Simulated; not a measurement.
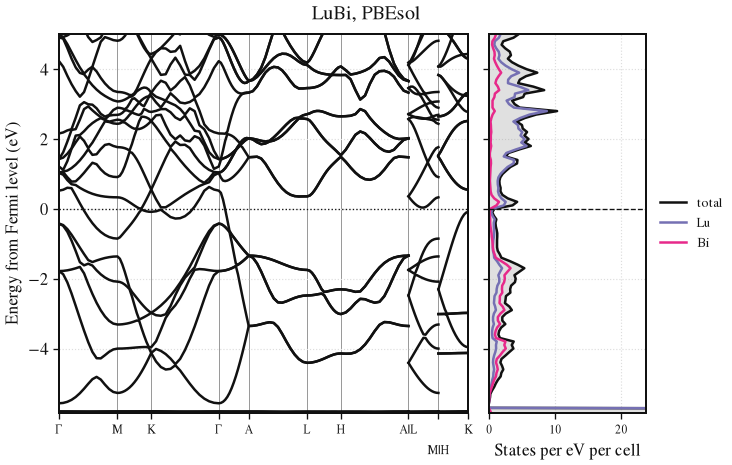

Band structure and density of states. Energies are counted from the Fermi level. The partial curves are projected on Löwdin-orthogonalised atomic shells.

System: LuBi, space group P6_3/mmc, 4 atoms in the cell, antiNiAs type; a = 4.31 Å, b = 4.31 Å, c = 7.28 Å, α = 90.00°, β = 90.00°, γ = 120.00°.

Level of theory: DFT PBEsol, scalar-relativistic, plane waves, PAW, no spin polarisation, 8×8×6 k mesh, 420 eV cutoff, Gaussian smearing of 0.05 eV.

Metal, semiconductor or insulator?

A metal: bands cross the Fermi level along this path.

What is the density of states at the Fermi level?

The density of states at the Fermi level isn't well fixed here: it changes fast, and within 0.3 eV it runs from 0.54 to 4.3 per eV and cell.

The structure was built from a prototype or by substitution, so it need not be a known phase. Spin-orbit coupling is left out, which matters for Bi and Lu.

Time and hardware: the PBEsol single point behind this (4 atoms in its input) took 27 s of wall time on 4 threads (processor not recorded). Launch command: `dft run input.yaml --threads 4 --pin off --max-ram 4096MiB --backend cpu --events-out ev --progress --plain --runs-dir out`. The program was a development build.
